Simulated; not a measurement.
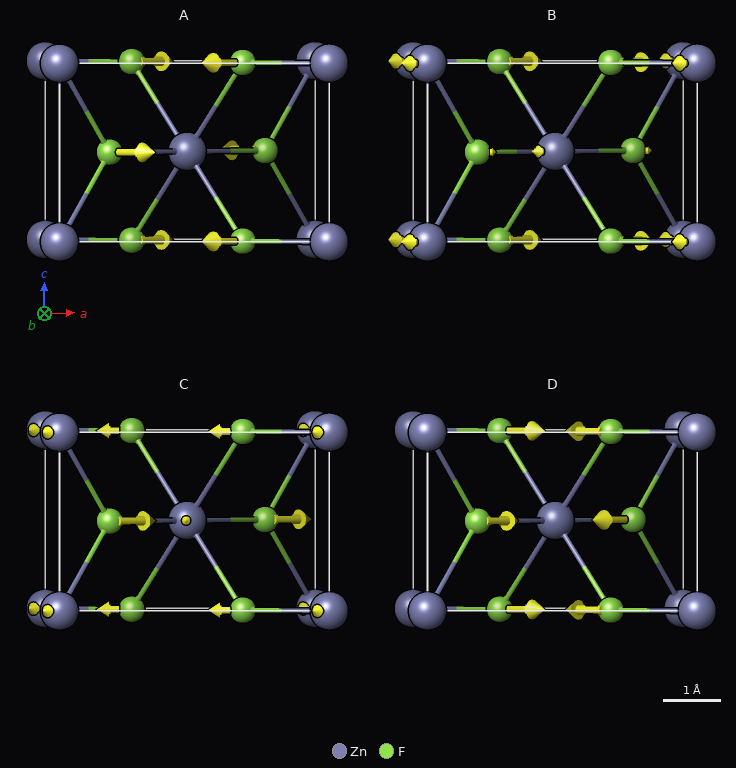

Four optical modes of solid ZnF₂ (a generated structure) at the zone centre, in no order (one member of each degenerate set). Displacements are drawn as yellow arrows; their common scale and sign are arbitrary. The picture is a ball-and-stick view of the cell of the calculation, seen from a free direction.

Method: DFT PBE, scalar-relativistic, plane waves, PAW. Set-up: plane-wave cutoff 420 eV; k-point mesh 6 × 6 × 8; occupations fixed; no spin polarisation.

Frequencies are those without the non-analytic (LO–TO) term.

Q: Rank the modes by frequency, softest first.

A: B (160 cm⁻¹), A (239 cm⁻¹), C (345 cm⁻¹), D (480 cm⁻¹). B, E_u: It mainly bends the F–Zn bonds; the kinetic energy is shared as F 73 %, Zn 27 %. A, A₂g: The Zn atoms stay at rest; atoms of one kind move against one another, with no net shift of their sublattice; the F–Zn bond lengths don't change to first order, so for these it is a bending, tilting or sliding motion. C, E_u: It stretches the shortest F–Zn bonds (2.07 Å); the kinetic energy is shared as F 89 %, Zn 11 %. D, B₂g: The Zn atoms stay at rest; atoms of one kind move against one another, with no net shift of their sublattice; of the bonds it mainly stretches F–Zn, some lengthening while others shorten.

Run time: the PBE phonon run behind this took 25 min of wall time on one thread of Intel Xeon at 2.5 GHz (Skylake/Cascade Lake), with a peak memory of 1.6 GiB. The command was `dft run input.yaml --threads 1 --pin off --max-ram 2560MiB --backend cpu --events-out ev --progress --plain --runs-dir out`. The host was shared, so the time is rough. The program was a development build.
